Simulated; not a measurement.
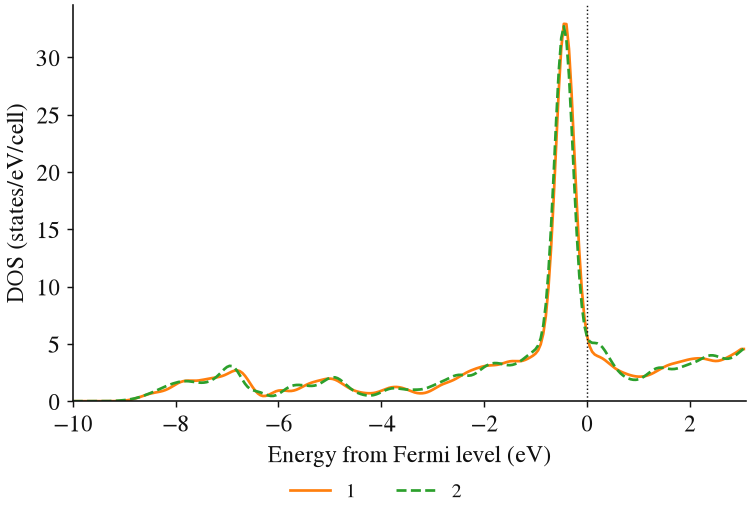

Densities of states of two runs on EuGa2, space group P6/mmm (No. 191), 6 atoms in the cell, each from its own Fermi level, built from the levels of each run's k mesh with Gaussians 0.4 eV wide, which blur the band edges.

Base run: DFT with PBE, PAW plane waves, spin-polarised, 3×4×4 k mesh, 420 eV cutoff, Fermi-Dirac smearing of 0.1 eV.

The second run changes kpoints.mp_grid.grid from [3, 4, 4] to [4, 6, 6] and scf.mixing.preconditioner from the default to ldos.

### Which curve is the changed run?

Curve 1. The base run has no gap on its mesh and moments of 14.4 μB in all; the changed run has no gap on its mesh and moments of 14.2 μB in all. The finer mesh has more levels, so its curve is smoother. The free energy falls by 13.1 meV an atom.

On the base run: The structure was built from a prototype or by substitution, so it need not be a known phase. Spin-orbit coupling is left out, which matters for Eu.

Timing: of two timed runs behind this (inputs of 6 atoms), the shorter needed 68 s of wall time and the longer 3 min, on one thread of Intel Xeon Platinum 8488C (Sapphire Rapids). The hosts were shared, so the times are rough. The program was a development build.
